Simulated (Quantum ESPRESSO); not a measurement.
**Fields calculation, with input and output: BBr3 (part 1 of 2)**

BBr3 (Fm-3m, 4 atoms in the cell), computed with Kohn-Sham DFT of a periodic cell, PBE with D2, JTH 2.0 LDA, no spin polarisation (Quantum ESPRESSO 7.5).

The structure was made by swapping elements on the sites of another compound; it need not be a known phase.

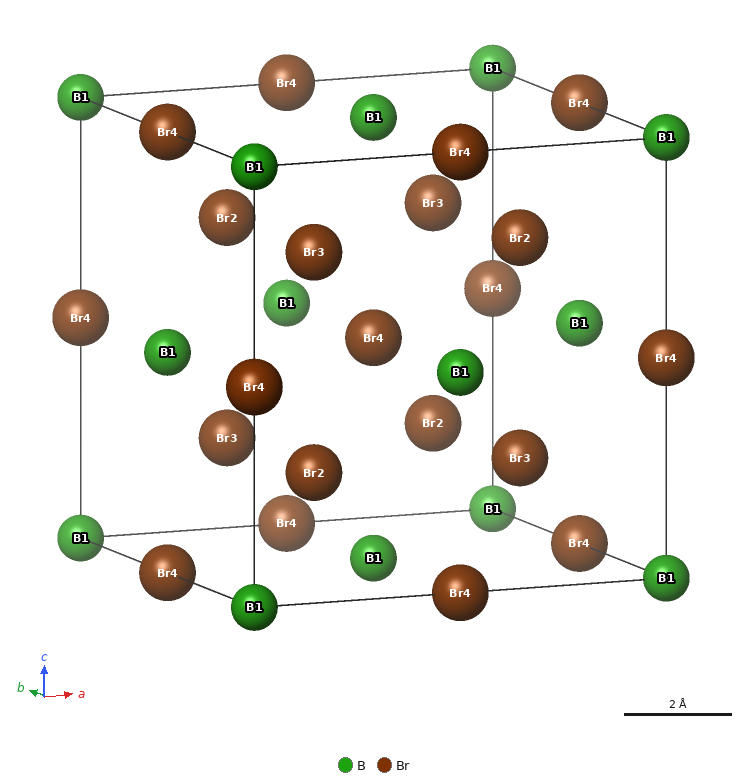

*The structure (ball-and-stick view of the cell 4 times as large as that of the calculation, set on its symmetry axes, seen slightly off an axis; atoms are numbered from 1 in the order of the input). An atom can appear more than once, as a periodic image.*

Input file:
```
&CONTROL
  calculation = 'scf'
  prefix = 'pwscf'
  outdir = './tmp'
  pseudo_dir = './pseudo'
  tprnfor = .true.
  tstress = .true.
  disk_io = 'low'
/
&SYSTEM
  ibrav = 0
  nat = 4
  ntyp = 2
  ecutwfc = 36
  ecutrho = 216
  nbnd = 19
  input_dft = 'pbe'
  occupations = 'smearing'
  smearing = 'mp'
  degauss = 0.00367493
  vdw_corr = 'grimme-d2'
/
&ELECTRONS
  conv_thr = 8d-10
  electron_maxstep = 120
  mixing_beta = 0.5
  diagonalization = 'rmm-paro'
  diago_david_ndim = 4
  mixing_mode = 'TF'
/
ATOMIC_SPECIES
B     10.8100 B.LDA_PW-JTH.UPF
Br    79.9040 Br.LDA_PW-JTH.UPF
CELL_PARAMETERS bohr
   0.0000000000    7.9250674133    7.9250674133
   7.9250674133    0.0000000000    7.9250674133
   7.9250674133    7.9250674133    0.0000000000
ATOMIC_POSITIONS bohr
B      0.0000000000    0.0000000000    0.0000000000
Br     3.9625337067    3.9625337067    3.9625337067
Br    11.8876011200   11.8876011200   11.8876011200
Br     7.9250674133    7.9250674133    7.9250674133
K_POINTS automatic
6 6 6 0 0 0
```

File pp_density.in:
```
&INPUTPP
  prefix = 'pwscf'
  outdir = './tmp'
  filplot = 'density.dat'
  plot_num = 0
/
&PLOT
  nfile = 1
  filepp(1) = 'density.dat'
  iflag = 3
  output_format = 6
  fileout = 'density.cube'
/
```

File pp_potential.in:
```
&INPUTPP
  prefix = 'pwscf'
  outdir = './tmp'
  filplot = 'potential.dat'
  plot_num = 11
/
&PLOT
  nfile = 1
  filepp(1) = 'potential.dat'
  iflag = 3
  output_format = 6
  fileout = 'potential.cube'
/
```

File pp_potential_ks.in:
```
&INPUTPP
  prefix = 'pwscf'
  outdir = './tmp'
  filplot = 'potential_ks.dat'
  plot_num = 1
/
&PLOT
  nfile = 1
  filepp(1) = 'potential_ks.dat'
  iflag = 3
  output_format = 6
  fileout = 'potential_ks.cube'
/
```

Machine: 1 thread of Intel Xeon (Sapphire Rapids), 16 GiB of memory available, shared host.

Run as:
```bash
OMP_NUM_THREADS=1 pw.x -in pw.in > pw.out
OMP_NUM_THREADS=1 pp.x -in pp_density.in > pp_density.out
OMP_NUM_THREADS=1 pp.x -in pp_potential.in > pp_potential.out
OMP_NUM_THREADS=1 pp.x -in pp_potential_ks.in > pp_potential_ks.out
```

The program's output:
```
This program is part of the open-source Quantum ESPRESSO suite
     for quantum simulation of materials; please cite
         "P. Giannozzi et al., J. Phys.:Condens. Matter 21 395502 (2009);
         "P. Giannozzi et al., J. Phys.:Condens. Matter 29 465901 (2017);
         "P. Giannozzi et al., J. Chem. Phys. 152 154105 (2020);
          URL
     in publications or presentations arising from this work. More details at

     file B.LDA_PW-JTH.UPF: wavefunction(s)  2S 0S 2P 0P renormalized
     file Br.LDA_PW-JTH.UPF: wavefunction(s)  4S 0S 4P 0P renormalized

     IMPORTANT: XC functional enforced from input :
     Exchange-correlation= PBE
                           (   1   4   3   4   0   0   0)
     Any further DFT definition will be discarded
     Please, verify this is what you really want

     Message from routine setup:
     using ibrav=0 with symmetry is DISCOURAGED, use correct ibrav instead

     G-vector sticks info
     --------------------
     sticks:   dense  smooth     PW     G-vecs:    dense   smooth      PW
     Sum        1879    1261    367                53377    29123    4645

     Using Slab Decomposition

     bravais-lattice index     =            0
     lattice parameter (alat)  =      11.2077  a.u.
     unit-cell volume          =     995.4946 (a.u.)^3
     number of atoms/cell      =            4
     number of atomic types    =            2
     number of electrons       =        24.00
     number of Kohn-Sham states=           19
     kinetic-energy cutoff     =      36.0000  Ry
     charge density cutoff     =     216.0000  Ry
     scf convergence threshold =      8.0E-10
     mixing beta               =       0.5000
     number of iterations used =            8  TF        mixing
     Exchange-correlation= PBE
                           (   1   4   3   4   0   0   0)

     celldm(1)=  11.207738  celldm(2)=   0.000000  celldm(3)=   0.000000
     celldm(4)=   0.000000  celldm(5)=   0.000000  celldm(6)=   0.000000

     crystal axes: (cart. coord. in units of alat)
               a(1) = (   0.000000   0.707107   0.707107 )
               a(2) = (   0.707107   0.000000   0.707107 )
               a(3) = (   0.707107   0.707107   0.000000 )

     reciprocal axes: (cart. coord. in units 2 pi/alat)
               b(1) = ( -0.707107  0.707107  0.707107 )
               b(2) = (  0.707107 -0.707107  0.707107 )
               b(3) = (  0.707107  0.707107 -0.707107 )

     PseudoPot. # 1 for B  read from file:
     B.LDA_PW-JTH.UPF
     Pseudo is Projector augmented-wave + core cor, Zval =  3.0
     Generated using ATOMPAW code
     Shape of augmentation charge: SINC**2
     Using radial grid of  906 points,  4 beta functions with:
                l(1) =   0
                l(2) =   0
                l(3) =   1
                l(4) =   1
     Q(r) pseudized with 0 coefficients

     PseudoPot. # 2 for Br read from file:
     Br.LDA_PW-JTH.UPF
     Pseudo is Projector augmented-wave + core cor, Zval =  7.0
     Generated using ATOMPAW code
     Shape of augmentation charge: BESSEL
     Using radial grid of 1062 points,  4 beta functions with:
                l(1) =   0
                l(2) =   0
                l(3) =   1
                l(4) =   1
     Q(r) pseudized with 0 coefficients

     atomic species   valence    mass     pseudopotential
     B                 3.00    10.81000     B ( 1.00)
     Br                7.00    79.90400     Br( 1.00)

     48 Sym. Ops., with inversion, found

   Cartesian axes

     site n.     atom                  positions (alat units)
         1        B      tau(   1) = (   0.0000000   0.0000000   0.0000000  )
         2        Br     tau(   2) = (   0.3535534   0.3535534   0.3535534  )
         3        Br     tau(   3) = (   1.0606602   1.0606602   1.0606602  )
         4        Br     tau(   4) = (   0.7071068   0.7071068   0.7071068  )

     -------------------------------------------------
     Parameters for Dispersion (Grimme-D2) Correction:
     -------------------------------------------------
       atom      VdW radius       C_6

        B          2.806        108.584
        Br         3.305        432.600

     number of k points=    16  Methfessel-Paxton smearing, width (Ry)=  0.0037
                       cart. coord. in units 2pi/alat
        k(    1) = (   0.0000000   0.0000000   0.0000000), wk =   0.0092593
        k(    2) = (   0.1178511   0.1178511  -0.1178511), wk =   0.0740741
        k(    3) = (   0.2357023   0.2357023  -0.2357023), wk =   0.0740741
        k(    4) = (  -0.3535534  -0.3535534   0.3535534), wk =   0.0370370
        k(    5) = (   0.2357023   0.0000000  -0.0000000), wk =   0.0555556
        k(    6) = (   0.3535534   0.1178511  -0.1178511), wk =   0.2222222
        k(    7) = (  -0.2357023  -0.4714045   0.4714045), wk =   0.2222222
        k(    8) = (  -0.1178511  -0.3535534   0.3535534), wk =   0.2222222
        k(    9) = (   0.0000000  -0.2357023   0.2357023), wk =   0.1111111
        k(   10) = (   0.4714045   0.0000000  -0.0000000), wk =   0.0555556
        k(   11) = (  -0.1178511  -0.5892557   0.5892557), wk =   0.2222222
        k(   12) = (  -0.0000000  -0.4714045   0.4714045), wk =   0.1111111
        k(   13) = (  -0.7071068   0.0000000   0.0000000), wk =   0.0277778
        k(   14) = (  -0.2357023  -0.4714045   0.7071068), wk =   0.2222222
        k(   15) = (  -0.1178511  -0.3535534   0.5892557), wk =   0.2222222
        k(   16) = (  -0.7071068   0.2357023   0.0000000), wk =   0.1111111

     Dense  grid:    53377 G-vectors     FFT dimensions: (  54,  54,  54)

     Smooth grid:    29123 G-vectors     FFT dimensions: (  45,  45,  45)

     Check: negative core charge=   -0.000007

     Initial potential from superposition of free atoms

     starting charge      23.9997, renormalised to      24.0000

     negative rho (up, down):  2.570E-06 0.000E+00
     Starting wfcs are   32 randomized atomic wfcs

     Self-consistent Calculation

     iteration #  1     ecut=    36.00 Ry     beta= 0.50
     ParO style diagonalization
     ethr =  1.00E-02,  avg # of iterations =  7.1

     Threshold (ethr) on eigenvalues was too large:
     Diagonalizing with lowered threshold

     ParO style diagonalization
     ethr =  7.04E-04,  avg # of iterations =  2.1

     negative rho (up, down):  2.776E-07 0.000E+00

     total energy              =    -623.66691446 Ry
     estimated scf accuracy    <       0.16893754 Ry

     iteration #  2     ecut=    36.00 Ry     beta= 0.50
     RMM-DIIS diagonalization
     ethr =  7.04E-04,  avg # of iterations =  2.5

     negative rho (up, down):  2.411E-05 0.000E+00

     total energy              =    -623.65416351 Ry
     estimated scf accuracy    <       0.06265957 Ry

     iteration #  3     ecut=    36.00 Ry     beta= 0.50
     RMM-DIIS diagonalization
     ethr =  2.61E-04,  avg # of iterations =  2.6

     negative rho (up, down):  1.976E-05 0.000E+00

     total energy              =    -623.65515600 Ry
     estimated scf accuracy    <       0.01158106 Ry

     iteration #  4     ecut=    36.00 Ry     beta= 0.50
     RMM-DIIS diagonalization
     ethr =  4.83E-05,  avg # of iterations =  2.9

     negative rho (up, down):  2.690E-06 0.000E+00

     total energy              =    -623.65719515 Ry
     estimated scf accuracy    <       0.00232539 Ry

     iteration #  5     ecut=    36.00 Ry     beta= 0.50
     RMM-DIIS diagonalization
     ethr =  9.69E-06,  avg # of iterations =  3.4

     negative rho (up, down):  3.410E-06 0.000E+00

     total energy              =    -623.65977506 Ry
     estimated scf accuracy    <       0.01010908 Ry

     iteration #  6     ecut=    36.00 Ry     beta= 0.50
     ParO style diagonalization
     ethr =  9.69E-06,  avg # of iterations =  4.2

     negative rho (up, down):  3.976E-06 0.000E+00

     total energy              =    -623.66023595 Ry
     estimated scf accuracy    <       0.00829092 Ry

     iteration #  7     ecut=    36.00 Ry     beta= 0.50
     RMM-DIIS diagonalization
     ethr =  9.69E-06,  avg # of iterations =  2.5

     negative rho (up, down):  1.124E-05 0.000E+00

     total energy              =    -623.65610812 Ry
     estimated scf accuracy    <       0.00992481 Ry

     iteration #  8     ecut=    36.00 Ry     beta= 0.50
     RMM-DIIS diagonalization
     ethr =  9.69E-06,  avg # of iterations =  3.0

     negative rho (up, down):  1.177E-05 0.000E+00

     total energy              =    -623.65789433 Ry
     estimated scf accuracy    <       0.00036213 Ry

     iteration #  9     ecut=    36.00 Ry     beta= 0.50
     RMM-DIIS diagonalization
     ethr =  1.51E-06,  avg # of iterations =  2.6

     negative rho (up, down):  1.169E-05 0.000E+00

     total energy              =    -623.65775057 Ry
     estimated scf accuracy    <       0.00027100 Ry

     iteration # 10     ecut=    36.00 Ry     beta= 0.50
     RMM-DIIS diagonalization
     ethr =  1.13E-06,  avg # of iterations =  3.0

     negative rho (up, down):  1.202E-05 0.000E+00

     total energy              =    -623.65780561 Ry
     estimated scf accuracy    <       0.00001331 Ry

     iteration # 11     ecut=    36.00 Ry     beta= 0.50
     ParO style diagonalization
     ethr =  5.55E-08,  avg # of iterations =  6.1

     negative rho (up, down):  1.153E-05 0.000E+00
```

Run time: the Quantum ESPRESSO run behind this (4 atoms in its input) took 37 s of wall time on one thread of Intel Xeon Platinum 8488C (Sapphire Rapids). The machine was shared with other jobs, which can slow a run.
